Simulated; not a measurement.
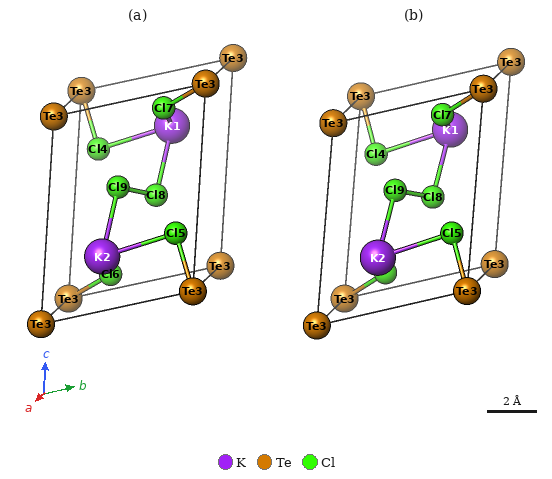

The structure of solid K$_{2}$TeCl$_{6}$ (built on the V2CuO6-2 type type) before (left) and after (right) a relaxation, at one scale.

A ball-and-stick model of the cell of the calculation, seen slightly off an axis.

Theory: DFT, r2SCAN+rVV10, plane waves, PAW. (plane-wave cutoff 500 eV; k-point mesh 4 × 4 × 4; occupations fermi dirac; smearing width 0.03 eV; no spin polarisation; cell and atoms relaxed; force threshold 0.01 eV/Å; at most 120 steps)

Q: What changed between the two?

A: Over 7 accepted moves (8 points after the start) the energy falls by 5.6 meV per atom. The largest force component goes from 0.18 to 0.0017 eV/Å. Pressure: −0.01 GPa at the start and 0.00 GPa at the end. At 1 point the geometry stayed and the basis and grid were re-selected for the new cell (energy shift of 0.1 meV per atom at most each time). The largest moves relative to the cell, 0.18 Å, are those of Cl4 and Cl5. Cl5 goes roughly along −a. By element the largest moves are Cl 0.18 Å, K 0.05 Å. Te stays in place. The volume changes by −3.9 %, with a 5.696 → 5.747 Å (+0.9 %), b 6.455 → 6.398 Å (−0.9 %), c 8.649 → 8.449 Å (−2.3 %), α 75.2° → 73.5°, β 107.9° → 109.4°, γ 97.2° → 97.5°. Near-neighbour distances that change, for instance: K1–Cl5 3.654 → 3.443 Å, K1–Cl4 3.261 → 3.170 Å, Cl8–Cl9 2.124 → 2.072 Å, K1–Cl9 3.294 → 3.267 Å. Bond angles that change, for instance: K2–Cl4–Te3 156.4° → 149.7°, K1–Cl4–K1 159.3° → 164.5°, K1–Cl8–Cl9 106.5° → 110.3°. The space group stays P-1 (No. 2). The run took 76 s on 4 threads of AMD EPYC 9R45 96-Core Processor (Zen 5), on a shared host, peak memory 1.8 GiB.
